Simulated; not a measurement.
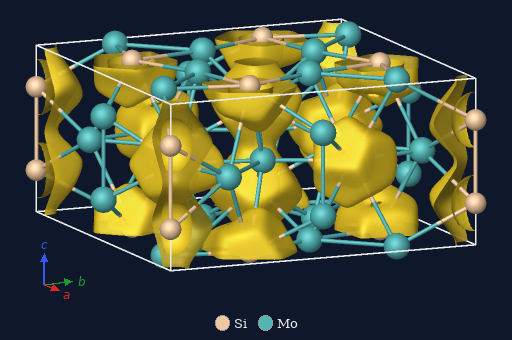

The picture shows: Si$_{3}$Mo$_{5}$. Isosurface of the electron localisation function at 0.55 (yellow), seen slightly off an axis. Core shells and regions of very low density are left out. Sticks mark near contacts.

Space group I4/mcm; computed without spin polarisation.

Theory: DFT, PBE, plane-wave PAW, default files, scalar-relativistic, frozen cores.

In a PAW calculation such maps are meaningful between the atoms, not at the nuclei.

Identify the bonds, lone pairs and shells in this picture.

At this value the surface marks out eight regions wrapped around Si (the valence shell of each) and channels that run through the cell in one direction, counted in one cell of 32 atoms. Any copies at cell faces, edges or corners count once. Along the contacts the grid gives the following. Si–Si (2.47 Å): the ELF peaks at about 0.60 between the atoms. Mo–Mo (2.47 Å): the ELF is about 0.30 at the midpoint.

Does the calculation give a band gap?

It has no gap at the Fermi level in this calculation.

Timing: the run behind this (16 atoms in its input) took 26 s on 4 threads of Intel Xeon 6975P-C (Granite Rapids), with a peak memory of 1.6 GiB. Launch command: `dft run input.yaml --threads 4 --pin off --max-ram 8192MiB --backend cpu --events-out ev --progress --plain --runs-dir out`. The host was shared, and the program was a development build.
